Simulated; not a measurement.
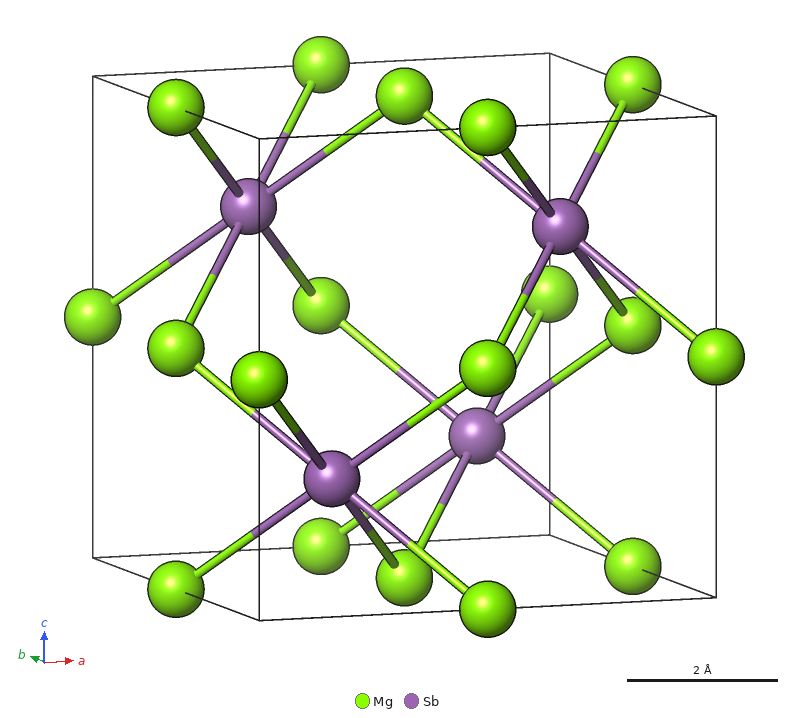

An orthographic ball-and-stick view of the structure, slightly off an axis. Thin lines show the conventional unit cell, with boundary atoms drawn in all their periodic places. Cell: a = 6.51 Å, b = 6.51 Å, c = 6.51 Å, α = 90.00°, β = 90.00°, γ = 90.00°.

Where the cell comes from: a generated cell, made by putting these elements into a known structure type (the compound may or may not exist in this form). No relaxation was applied. A calculation with the program used it as input.

**Summary of the structure:**

The stoichiometry is Mg3Sb2. Its lattice is primitive cubic, its space group Pn-3m (No. 224). In the cell are 6 Mg, 4 Sb, which makes 2 formula units. Mg is coordinated by four Sb in a tetrahedral arrangement at about 2.8 Å. The coordination shell of Sb holds six Mg at about 2.8 Å. The bonds build a three-dimensional framework.

Level of theory: DFT, PAW plane waves, PBE. Settings were a 420 eV plane-wave basis, k-grid 4×4×4, Gaussian smearing of 0.038 eV, no spin polarisation.

**What is the band gap, if any?**

A semiconductor at this level, with a gap of 0.47 eV on the k-mesh.

**List the Bader charges.**

Mg +1.49 e; Sb -2.23 e.

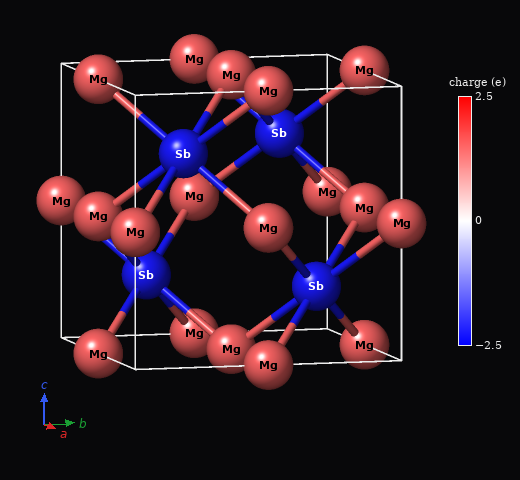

The atoms coloured by those charges. The run's cell of 10 atoms is drawn.

**Is this an equilibrium geometry for the method given?**

No. All forces vanish to within 0.01 eV/Å. The pressure is 3.2 GPa, so the cell would expand.

The run behind this (10 atoms in its input) took 1.8 min of wall time on one thread (processor not recorded). The program was a development build.
